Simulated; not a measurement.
# SnO₂: band-structure calculation

The run: band-structure calculation of SnO₂ (P-3m1, 3 atoms in the cell). Method and program: DFT LDA, scalar-relativistic, plane waves, PAW, no spin polarisation.

The structure was made by a generator, so it may or may not be a known phase. Figures and captions count atoms from 1; the log counts them from 0 in places.

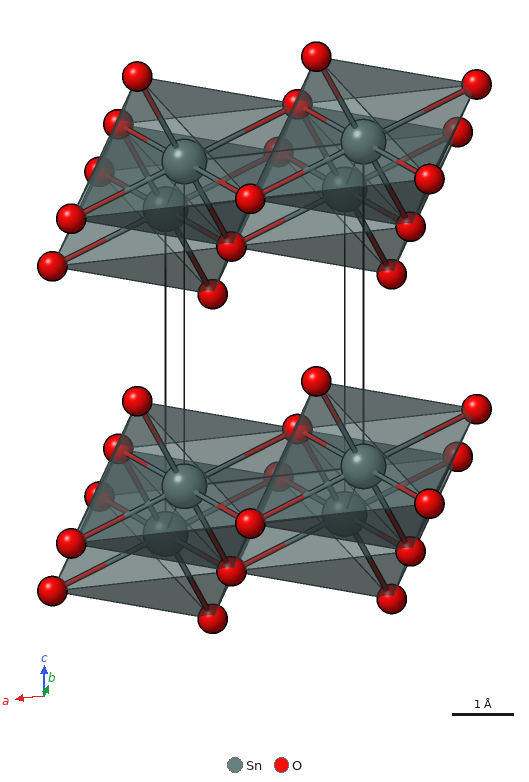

The structure as given in the input (polyhedral view of the cell of the calculation, seen at an oblique angle; polyhedra are completed across the faces of the cell). An atom can appear more than once, as a periodic image.

**The input**
```yaml
crystal:
  lattice:
    - [3.227795624, 0.0, 0.0]
    - [-1.613897812, 2.7953530086, 0.0]
    - [0.0, 0.0, 5.4898739544]
  atoms:
    - { symbol: Sn, position: [0.0, 0.0, 0.0] }
    - { symbol: O, position: [0.3333333333, 0.6666666667, 0.184288327] }
    - { symbol: O, position: [0.6666666667, 0.3333333333, 0.815711673] }
basis:
  ecutwfc: 420
kpoints:
  mp_grid: { grid: [12, 12, 6] }
  band_path:
    path:
      - [[0.0, 0.0, 0.0], [0.5, 0.0, 0.0], [0.33333333, 0.33333333, 0.0], [0.0, 0.0, 0.0], [0.0, 0.0, 0.5], [0.5, 0.0, 0.5], [0.33333333, 0.33333333, 0.5], [0.0, 0.0, 0.5]]
      - [[0.5, 0.0, 0.5], [0.5, 0.0, 0.0]]
      - [[0.33333333, 0.33333333, 0.5], [0.33333333, 0.33333333, 0.0]]
    npoints: 14
hamiltonian:
  xc: lda
scf:
  occupations: { method: gaussian, width: 0.02 }
  n_extra_bands: 7
output:
  forces: true
  stress: true
  eigenvalues: true
  populations: true
  dos: { projected: true, de: 0.02, nscf_kmesh: { grid: [18, 18, 9] } }
  bader: true
  write_density: true
  write_potential: true
  elf: true
  volumetric_format: npy
```

Hardware: 1 thread of Arm Neoverse V1, 24 GiB of memory available, shared host.

Run as:
```bash
dft run input.yaml --threads 1 --pin off --max-ram 2560MiB --backend cpu --events-out ev --progress --plain --runs-dir out
```

**Output**
```
scf.n_extra_bands = 7 over 13 filled bands (N_el = 26.0): the run solves 20 bands
Engine: dft, aarch64-unknown-linux-gnu
Pseudopotentials: kind: paw
Pseudopotential: Sn, paw, valence charge 14, recommended cutoff 420 eV (normal), Sn.paw
Pseudopotential: O, paw, valence charge 6, recommended cutoff 420 eV (normal), O.paw
Functional definition: SPW92
  exchange = slater_x
  correlation = pw_c
Crystal: 3 atoms, lattice volume = 49.534 Å³
Basis set: ecut = 420 eV, 979 PW (Γ)
Bands: 20, of which v1, the nominal top of the filled ones, is band 13 counted from 1 (12 counted from 0)
Symmetry: 12 space group operations
Space group: P-3m1 (ITA 164), of the structure as read, at distance tolerance 3.7e-5 Å
k-points: 100 of 864
Non-local potential: Sn, projectors of the file, l = 0: 2, l = 1: 2, l = 2: 2, l = 3: 2
Non-local potential: O, projectors of the file, l = 0: 2, l = 1: 2, l = 2: 1
PAW form: soft (Blöchl's): semilocal exchange-correlation on the pseudo side does not see the compensation charge
PAW frozen core: Sn, regenerated for the run's functional, and the local potential with it (the file was generated under x = pbe(κ = 0.804, μ = 0.2195149727645171), c = pbe(β = 0.06672455060314922))
PAW frozen core: O, regenerated for the run's functional, and the local potential with it (the file was generated under x = pbe(κ = 0.804, μ = 0.2195149727645171), c = pbe(β = 0.06672455060314922))
PAW one-centre angular grid: Sn, 590 points (default); XC on 64 Gauss nodes
PAW one-centre angular grid: O, 110 points (default); XC on 64 Gauss nodes
Initial density: superposition of atomic densities (neutral atoms: chi_scale 0, normalization atom), corrected by the library's trained network
Initial wavefunctions: pseudopotential atomic-orbital guess
Functional: x = slater, c = lda
SCF iter   1: F=—  HF=-6989.451465 eV  |F-HF|=—  |Δ(HF+E_count)|=         —  Δρ=1.57e-2  dr2=1.06e-1  ethr=1.77e-3  ⟨swp⟩=6.2  Hψ=10611  notcnv=0
preconditioner: auto → none  [insulator: Δε(μ)=2.007 eV  Ē_g=21.293 eV  σ=0.020 eV  W_gap=1.00  n_scr=10 (ndim 8)  ℏωp=26.9 eV  f_vac=0.265  D(μ)=0.00/eV (n_scr^D=0)  ε∞_Penn≈2.6]
SCF iter   2: F=—  HF=-6989.429150 eV  |F-HF|=—  |Δ(HF+E_count)|=   2.23e-2  Δρ=9.54e-3  dr2=2.96e-2  ethr=4.09e-4  ⟨swp⟩=2.2  Hψ=4008  notcnv=0  defer=150
SCF iter   3: F=—  HF=-6989.420268 eV  |F-HF|=—  |Δ(HF+E_count)|=   8.88e-3  Δρ=1.93e-3  dr2=9.64e-4  ethr=1.14e-4  ⟨swp⟩=2.1  Hψ=3008  notcnv=0  defer=150
SCF iter   4: F=—  HF=-6989.419912 eV  |F-HF|=—  |Δ(HF+E_count)|=   3.56e-4  Δρ=4.42e-4  dr2=3.69e-5  ethr=3.71e-6  ⟨swp⟩=2.2  Hψ=3136  notcnv=0  defer=150
SCF iter   5: F=—  HF=-6989.419899 eV  |F-HF|=—  |Δ(HF+E_count)|=   1.31e-5  Δρ=3.34e-5  dr2=3.09e-7  ethr=1.42e-7  ⟨swp⟩=2.8  Hψ=2617  notcnv=0  defer=150
SCF iter   6: F=-6989.419899 eV  HF=-6989.419899 eV  |F-HF|=8.71e-9  |Δ(HF+E_count)|=   1.92e-8  Δρ=1.09e-5  dr2=2.25e-8  ethr=3.85e-10  ⟨swp⟩=13.4  Hψ=14270  notcnv=0
SCF 1 converged in 6 iterations: F = -6989.419899 eV  dr2 = 2.25e-8
  greatest PAW one-centre occupation: 0.997 electrons in one spin orbital (limit 2), on the Sn atom at site 0 (counted from 0), in its partial waves of l = 2
NSCF: frozen V_eff on 129 k-points
NSCF: frozen V_eff on 293 k-points
SCF converged after 6 iterations
Free energy (F): -6989.419899 eV
Harris-Foulkes:  -6989.419899 eV  (|F-HF|=8.71e-9)
Internal energy: -6989.419899 eV  (E = F + TS)
E sigma→0 (E₀):  -6989.419899 eV
Fermi energy:    4.929990 eV
--- Per-component energies (eV) ---
  E_band       = -186.099075
  E_kinetic    = 535.725481
  E_local      = -2552.441290  (includes V_loc(G=0)·N_el)
  E_nonlocal   = 74.398026
  E_hartree    = 1240.331039
  E_xc         = -520.218999
  E_vxc        = -281.064254  (∫ρ·V_xc dr)
  E_paw        = -4298.421839  (= ΣΔE_a)
  E_vpaw       = -443.386206  (= ΣTr[D̂ρ^β])
  E_aug_tail   = 0.004905  (compensation charges beyond the density's cutoff)
  E_ewald      = -1469.415964
  E_core_change = 0.618741  (= ΣΔE_core)
  E_smearing   = -0.000000  (= −TS)
  E_closure    = -0.000000  (closes the sum)
  Σ components = -6989.419899   (vs F -6989.419899, Δ=0.00e0)
--- Forces (eV/Å), atoms counted from 1 ---
  atom   1  Sn     0.00000000     0.00000000     0.00000000
  atom   2  O     -0.00000000     0.00000000    -0.61968212
  atom   3  O      0.00000000    -0.00000000     0.61968212
  max |Σ_I F_I| component: 1.85e-17 eV/Å
--- Stress (GPa, compression-positive) ---
       -8.441045       0.000000      -0.000000
       -0.000000      -8.441045      -0.000000
       -0.000000      -0.000000      -4.796256
  P = ⅓ Tr σ = -7.2261 GPa (-72.261 kbar)
--- Band table (eV; the first three rows and the last of 100) ---
  k-point 0: bands = ["-15.9110", "-15.7243", "-15.7243", "-15.5167", "-15.5167", "-13.7323", "-11.9145", "0.2115", "2.6495", "2.6495", "3.1012", "3.1012", "3.5047", "6.0060", "9.5453", "13.6126", "14.8888", "14.8888", "20.1731", "21.2232"]
  k-point 1: bands = ["-15.9110", "-15.7243", "-15.7243", "-15.5167", "-15.5167", "-13.7277", "-11.9219", "0.2505", "2.6482", "2.6482", "3.1037", "3.1037", "3.3644", "6.1804", "9.4951", "13.6389", "14.8855", "14.8855", "20.0161", "21.1488"]
  k-point 2: bands = ["-15.9108", "-15.7243", "-15.7243", "-15.5167", "-15.5167", "-13.7183", "-11.9369", "0.3339", "2.6445", "2.6445", "3.1076", "3.1076", "3.1107", "6.5113", "9.3793", "13.7035", "14.8780", "14.8780", "19.4879", "21.0107"]
  k-point 99: bands = ["-16.1216", "-16.1216", "-15.5445", "-15.5445", "-15.5079", "-11.3883", "-11.3883", "-2.6133", "0.2677", "0.2677", "1.2057", "3.7528", "3.7528", "9.8838", "13.0595", "13.9824", "13.9824", "16.3449", "16.3449", "18.9199"]
--- Löwdin populations: 3 sites ---
  site symbol       q [e]
     0     Sn     12.3770
     1      O      6.7380
     2      O      6.7380
  spilling = 0.005656 (of n_electrons = 26.000000)
--- Bader charges: 3 sites ---
  site symbol  charge [e]  shift [e]
     0     Sn      2.2889     0.0116
     1      O     -1.1444     0.0058
     2      O     -1.1444     0.0058
  estimated error of the sums over rays = 2.3e-4 e
```

**File populations.tsv**
```
# site	symbol	l	j	q
# orbitals = lowdin
# n_electrons = 26.000000
# spilling = 0.005656
0	Sn	0_5S	-	0.958862
0	Sn	1_5P	-	1.423340
0	Sn	2_4D	-	9.994807
1	O	0_2S	-	1.768138
1	O	1_2P	-	4.969825
2	O	0_2S	-	1.768138
2	O	1_2P	-	4.969825
```

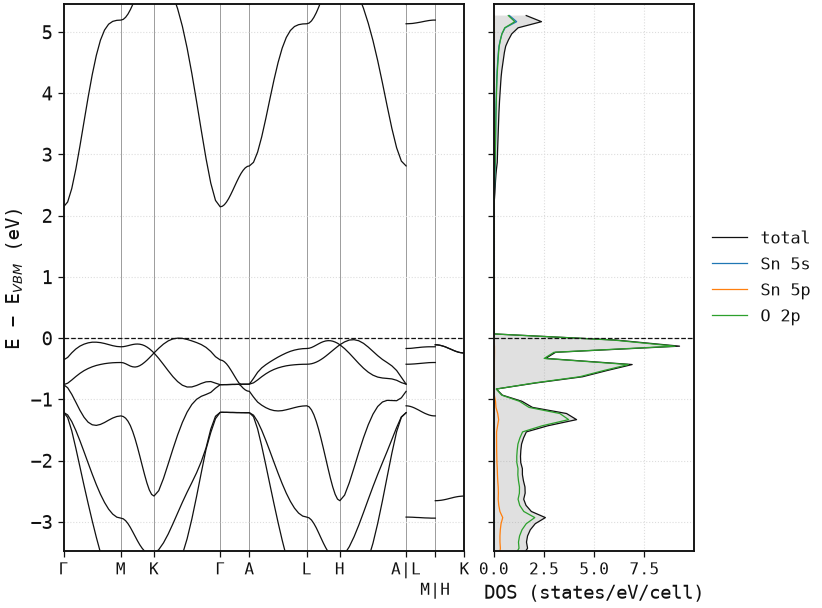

Band structure along Γ–M–K–Γ–A–L–H–A|L–M|H–K and density of states (projected on Löwdin-orthogonalised atomic shells), with energies from the valence-band top. There is a gap of 2.15 eV on this path, indirect, from between K and Γ to Γ.

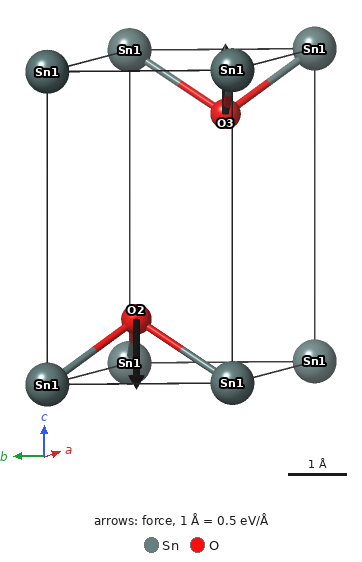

Forces on the atoms as black arrows (ball-and-stick view of the cell of the calculation, seen at an oblique angle; atoms are numbered from 1 in the order of the input). The largest act on O2, O3 (0.62 eV/Å). The geometry is not a stationary point of this energy.

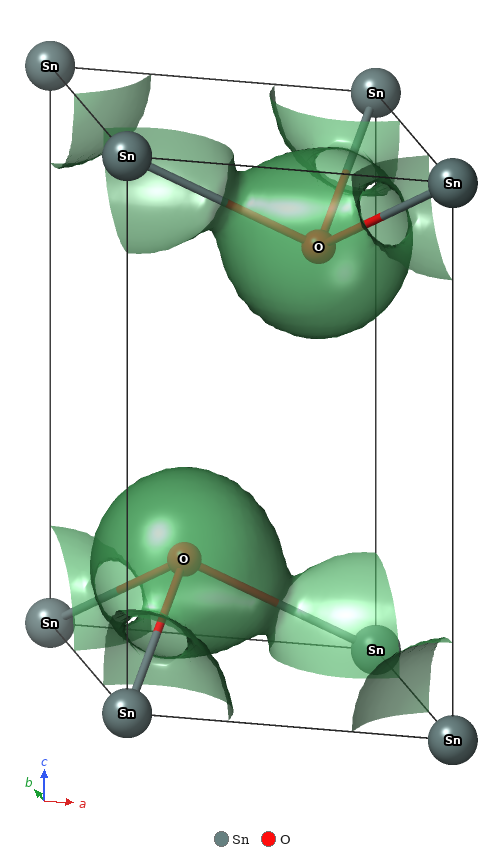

Isosurface of the valence charge density (pseudo) at 0.5 e/Å³ (green), seen slightly off an axis. Sticks mark near contacts. The outline is the cell set on symmetry axes. At this value the density is joined into sheets; it holds about 80 % of the electrons treated as valence (semicore included). On the grid the lowest density along these lines, outside the cores, is 0.61 e/Å³ (Sn–O, 2.12 Å). In a PAW calculation such maps are meaningful between the atoms, not at the nuclei.

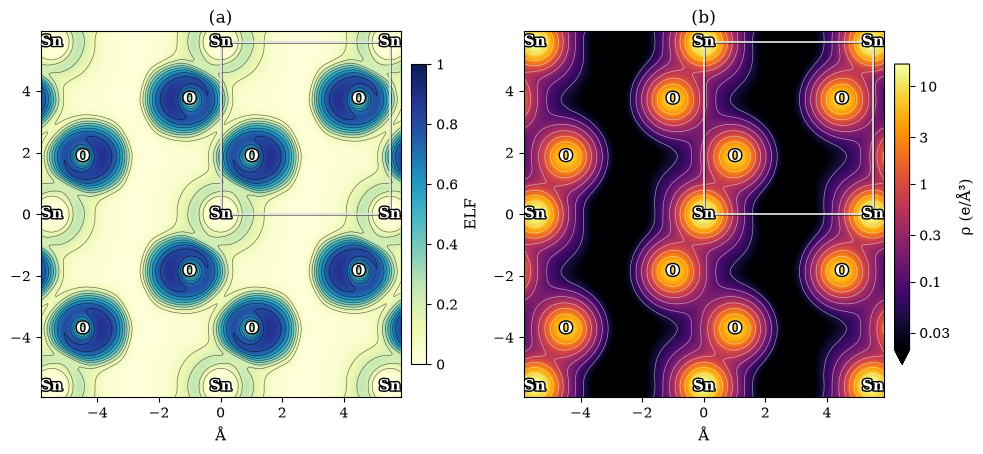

(a) electron localisation function; (b) valence charge density (pseudo) on the (110) plane of the conventional cell. Sn–O (2.12 Å): ρ at the midpoint is about 0.61 e/Å³; the ELF is about 0.25 at the midpoint. Away from the nuclei the density in this plane falls to 0.003 e/Å³ at its lowest.

**Results in brief**

```json
{"quantity": "outcome", "value": "converged"}
{"quantity": "space group (tolerance 0.01 Å)", "value": "P-3m1 (164)"}
{"quantity": "electrons treated", "value": "26"}
{"quantity": "free energy", "value": "−6989.4199 eV"}
{"quantity": "Fermi energy", "value": "4.930 eV"}
{"quantity": "gap on the k-point mesh", "value": "2.15 eV"}
{"quantity": "gap on the band path", "value": "2.14 eV"}
{"quantity": "pressure", "value": "−7.23 GPa"}
{"quantity": "largest force (length of the vector)", "value": "0.620 eV/Å"}
{"quantity": "wall time", "value": "39 s"}
{"quantity": "peak memory", "value": "0.4 GiB"}
```

**Remarks**

The cell is under a tension of 7.2 GPa at this level, so it is not at its volume of zero pressure.
